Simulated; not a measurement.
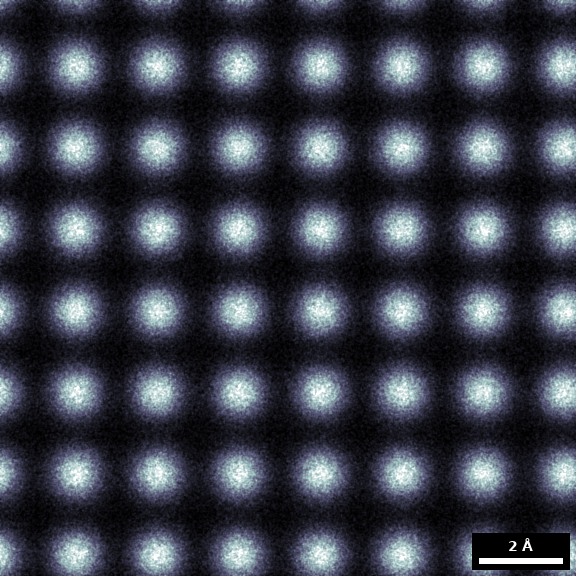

HAADF-like image of Co (Im-3m, No. 229). Simulated incoherent Z contrast: every atom adds Z^1.7 spread by a probe of 0.93 Å full width; channelling and multiple scattering are left out. The probe carries 15 % of its weight in a tail 2.5 times as wide. Shot noise was added. Structure used: the input geometry of a calculation; the starting structure was generated, so it need not be a known form of this composition.

```cif
data_structure
_symmetry_space_group_name_H-M 'Im-3m'
_symmetry_Int_Tables_number 229
_cell_length_a 2.7997
_cell_length_b 2.7997
_cell_length_c 2.7997
_cell_angle_alpha 90.000
_cell_angle_beta 90.000
_cell_angle_gamma 90.000
_cell_volume 21.95
loop_
_atom_site_label
_atom_site_type_symbol
_atom_site_symmetry_multiplicity
_atom_site_Wyckoff_symbol
_atom_site_fract_x
_atom_site_fract_y
_atom_site_fract_z
_atom_site_occupancy
Co1 Co 2 a 0.00000 0.00000 0.00000 1
```

Which beam direction gives this image, [211], [001], [110] or [221]? (Directions equivalent by symmetry count as one.)

[001]. The projected cells are 0.81 × 1.98 Å, 90° for [211]; 1.98 × 1.98 Å, 90° for [001]; 1.40 × 1.98 Å, 90° for [110]; 0.66 × 1.98 Å, 90° for [221], and the image repeats as the [001] one does.

Time and hardware: the run behind this (2 atoms in its input) took 2 min of wall time on 2 threads of Intel Xeon Platinum 8259CL (Skylake/Cascade Lake). The host was shared with other jobs. The program was a development build.
